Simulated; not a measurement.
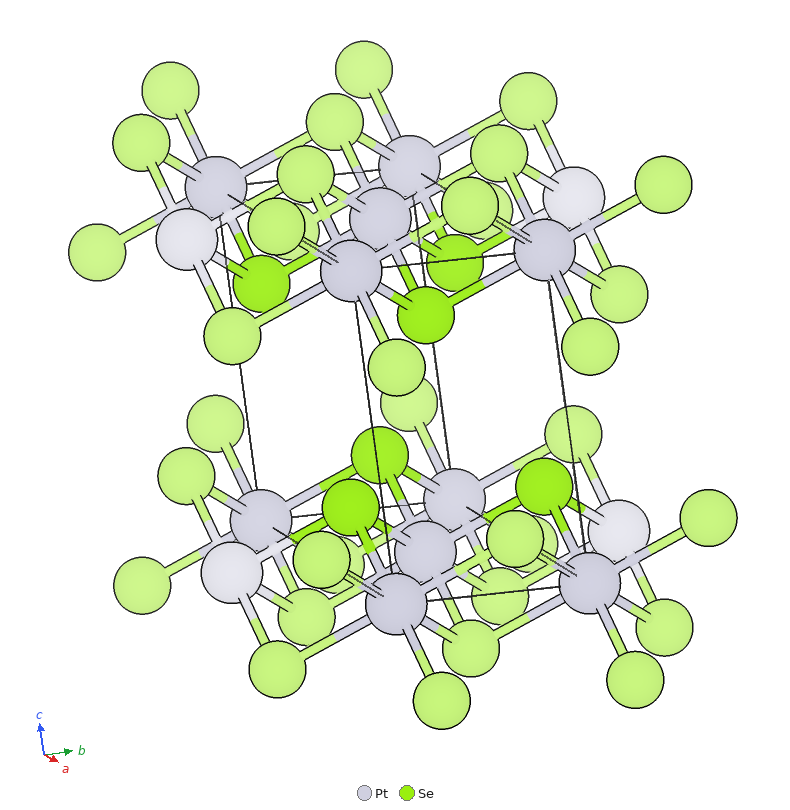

Structure drawing (ball-and-stick), viewed slightly off an axis. Thin lines show the conventional unit cell, with boundary atoms drawn in all their periodic places. Bonded atoms from the next cells complete the picture, in fainter colours.

PtSe$_{2}$, space group C2/m (No. 12), a = 6.394 Å, b = 3.822 Å, c = 6.142 Å, α = 90.00°, β = 110.30°, γ = 90.00°. The structure comes from a structure type filled with these elements by a generator (whether the compound takes this form wasn't checked). The cell was then strained or its atoms displaced on purpose. The program was used for an electronic-structure calculation on it.

This one geometry was computed with an electronic-structure code (DFT, plane waves, PAW) at three levels of theory: HSE06, r2SCAN and PBE.

Which level gives the highest pressure at this volume, and what does that say about its equilibrium volume?

Answer. Highest: PBE (1.2 GPa), which points to the largest equilibrium volume. Lowest, with the smallest volume: HSE06 (-2.7 GPa). Levels within 0.5 GPa of each other can't be told apart.

How does the band gap change with the level of theory?

Answer. PBE: a gap of 0.28 eV, indirect; r2SCAN: a gap of 0.45 eV, indirect; HSE06: a gap of 0.78 eV, indirect.

Collect the results in a table.

Answer.
| level | cutoff (eV) | k-mesh of the run's cell | gap (eV) | pressure (GPa) |
| --- | --- | --- | --- | --- |
| HSE06 | 420 | 6×6×6 | 0.78 | -2.7 |
| r2SCAN | 500 | 8×8×8 | 0.45 | -1.2 |
| PBE | 420 | 8×8×8 | 0.28 | 1.2 |

Gaps are taken on the k-mesh, the band path or extra points of each run.

Wall-clock times with 3 atoms in the input: PBE single point, 3.8 s; r2SCAN single point, 9.3 s; HSE06 single point, 2.5 min. They ran on 4 threads (processor not recorded). Each time covers all that its run computed. The program was a development build.
